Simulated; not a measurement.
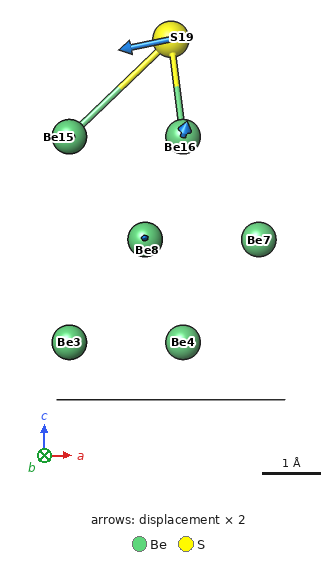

A constrained relaxation of a slab of composition Be18S. The starting structure is drawn; blue arrows show the displacements, magnified 2 times.

A ball-and-stick model of the cell of the calculation, outlined in the plane, without the vacuum (origin shifted), seen along the b axis.

It is S on Be(0001), set down by a guess. The run was meant to prepare an end point of a later path (adatom hop) calculation, from a guessed geometry; whether the relaxed structure still is that end point isn't judged here. 6 atoms are held fixed.

Method: DFT r2SCAN-D3(BJ), scalar-relativistic, plane waves, PAW.

Input file:
```yaml
crystal:
  lattice:
    - [4.58, 0.0, 0.0]
    - [3.435, 5.949595, 0.0]
    - [0.0, 0.0, 16.58843]
  atoms:
    - { symbol: Be, position: [0.0, 0.0, 0.060283] }
    - { symbol: Be, position: [0.5, 0.0, 0.060283] }
    - { symbol: Be, position: [0.0, 0.3333333, 0.060283] }
    - { symbol: Be, position: [0.5, 0.3333333, 0.060283] }
    - { symbol: Be, position: [0.0, 0.6666667, 0.060283] }
    - { symbol: Be, position: [0.5, 0.6666667, 0.060283] }
    - { symbol: Be, position: [-0.1666667, 0.2222222, 0.1684436] }
    - { symbol: Be, position: [0.3333333, 0.2222222, 0.1684436] }
    - { symbol: Be, position: [-0.1666667, 0.5555556, 0.1684436] }
    - { symbol: Be, position: [0.3333333, 0.5555556, 0.1684436] }
    - { symbol: Be, position: [-0.1666667, 0.8888889, 0.1684436] }
    - { symbol: Be, position: [0.3333333, 0.8888889, 0.1684436] }
    - { symbol: Be, position: [0.0, 0.0, 0.2766042] }
    - { symbol: Be, position: [0.5, 0.0, 0.2766042] }
    - { symbol: Be, position: [0.0, 0.3333333, 0.2766042] }
    - { symbol: Be, position: [0.5, 0.3333333, 0.2766042] }
    - { symbol: Be, position: [0.0, 0.6666667, 0.2766042] }
    - { symbol: Be, position: [0.5, 0.6666667, 0.2766042] }
    - { symbol: S, position: [0.4467486, 0.5152319, 0.3790853] }
basis:
  ecutwfc: 500.0
kpoints:
  mp_grid: { grid: [5, 4, 1] }
hamiltonian:
  xc: r2scan
  dispersion: d3bj
scf:
  occupations: { method: gaussian, width: 0.05 }
  lower_state_search: "off"
relax:
  f_tol: 0.03
  max_steps: 60
  adjacent_minimum: "off"
  constraints: [{ sites: [0, 1, 2, 3, 4, 5] }]
```

Command:
```bash
dft run input.yaml --threads 2 --pin off --max-ram 5120MiB --backend cpu --events-out ev --progress --plain --runs-dir out
```

Question: Which element moves most?

Answer: Sulfur: up to 0.48 Å, against 0.17 Å for beryllium.

Question: What happened in the run?

Answer: The energy falls by 0.475 eV per cell of the calculation in 6 geometry steps. Largest force component left free by the constraints: 1.3 eV/Å at the start, 0.0091 eV/Å at the end. S19 moves most: 0.48 Å at 78° to the normal (−c side). Largest moves by element: S 0.48 Å, Be 0.17 Å. The lattice vectors keep their values. Some distances before and after: Be17–S19 2.456 → 2.033 Å, Be18–S19 2.070 → 2.027 Å, Be16–S19 2.051 → 2.047 Å. Among the angles between lasting bonds that change: Be16–S19–Be17 60.3° → 73.3°, Be17–S19–Be18 60.1° → 71.1°, Be16–S19–Be18 67.5° → 73.1°. Cost: 2.3 min on 2 threads of Intel(R) Xeon(R) Platinum 8488C (Sapphire Rapids), with other jobs on the host, peak memory 1.6 GiB.

Limits of the set-up: the periodic images lie only 4.6 Å apart, so the values are limited by the cell's size.
